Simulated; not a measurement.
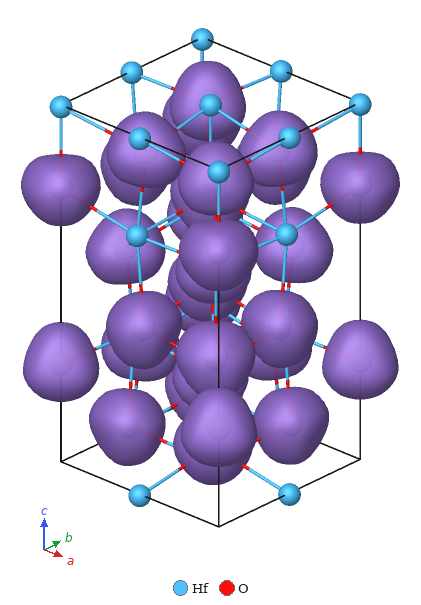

*HfO₂. Isosurface of the electron localisation function at 0.6 (purple), seen at an oblique angle. Core shells and regions of very low density are left out. Sticks mark near contacts.*

Space group R3m; a generated structure, not necessarily the stable one; computed pressure about −5 GPa in this cell.

All numbers below come from DFT PBEsol, scalar-relativistic, plane waves, PAW.

```cif
data_structure
_symmetry_space_group_name_H-M 'P 1'
_symmetry_Int_Tables_number 1
_cell_length_a 7.2000
_cell_length_b 7.2000
_cell_length_c 8.8800
_cell_angle_alpha 90.000
_cell_angle_beta 90.000
_cell_angle_gamma 120.000
_cell_volume 398.67
loop_
_atom_site_label
_atom_site_type_symbol
_atom_site_fract_x
_atom_site_fract_y
_atom_site_fract_z
_atom_site_occupancy
Hf1 Hf 0.66667 0.33333 0.32763 1
Hf2 Hf 0.33333 0.66667 0.66096 1
Hf3 Hf 0.00000 0.00000 0.99430 1
Hf4 Hf 0.66700 0.83350 0.32936 1
Hf5 Hf 0.33367 0.16684 0.66270 1
Hf6 Hf 0.00034 0.50017 0.99603 1
Hf7 Hf 0.16650 0.83350 0.32936 1
Hf8 Hf 0.83316 0.16684 0.66270 1
Hf9 Hf 0.49983 0.50017 0.99603 1
Hf10 Hf 0.16650 0.33300 0.32936 1
Hf11 Hf 0.83316 0.66633 0.66270 1
Hf12 Hf 0.49983 0.99966 0.99603 1
O1 O 0.00000 0.00000 0.27573 1
O2 O 0.66667 0.33333 0.60906 1
O3 O 0.33333 0.66667 0.94240 1
O4 O 0.15193 0.30387 0.07231 1
O5 O 0.81860 0.63720 0.40564 1
O6 O 0.48527 0.97053 0.73897 1
O7 O 0.15193 0.84807 0.07231 1
O8 O 0.81860 0.18140 0.40564 1
O9 O 0.48527 0.51473 0.73897 1
O10 O 0.03841 0.51920 0.23577 1
O11 O 0.70508 0.85254 0.56911 1
O12 O 0.37174 0.18587 0.90244 1
O13 O 0.69613 0.84807 0.07231 1
O14 O 0.36280 0.18140 0.40564 1
O15 O 0.02947 0.51473 0.73897 1
O16 O 0.48080 0.51920 0.23577 1
O17 O 0.14746 0.85254 0.56911 1
O18 O 0.81413 0.18587 0.90244 1
O19 O 0.48080 0.96159 0.23577 1
O20 O 0.14746 0.29492 0.56911 1
O21 O 0.81413 0.62826 0.90244 1
O22 O 0.66667 0.33333 0.10038 1
O23 O 0.33333 0.66667 0.43371 1
O24 O 0.00000 0.00000 0.76704 1
```

Question: Identify the bonds, lone pairs and shells in this picture.

Answer: The surface consists of 24 regions wrapped around O (the valence shell of each), counted in one cell of 36 atoms. Regions shared between cells count once.

Values along the shortest contacts:
Hf–O (2.02 Å): the ELF peaks at about 0.85 in the valence shell of O, 0.6 Å from its nucleus, and drops to about 0.20 between the two atoms; no shared electron pair shows on this line. Hf–O (2.13 Å): the ELF peaks at about 0.85 in the valence shell of O, 0.6 Å from its nucleus, and drops to about 0.20 between the two atoms: no localised pair shows between them.

Question: Metal or insulator at this level of theory?

Answer: It is gapped, with a Kohn–Sham gap of 4.3 eV on the k-point mesh (the band edges may lie off the mesh, which would make the gap smaller).

The PBEsol relaxation behind this (12 atoms in its input) took 36 s (wall time) on 4 threads of Intel Xeon Platinum 8488C (Sapphire Rapids), with a peak memory of 1 GiB. The command was `dft run input.yaml --threads 4 --pin off --max-ram 8192MiB --backend cpu --events-out ev --progress --plain --runs-dir out`. The host was shared, so the time is rough. The program was a development build.
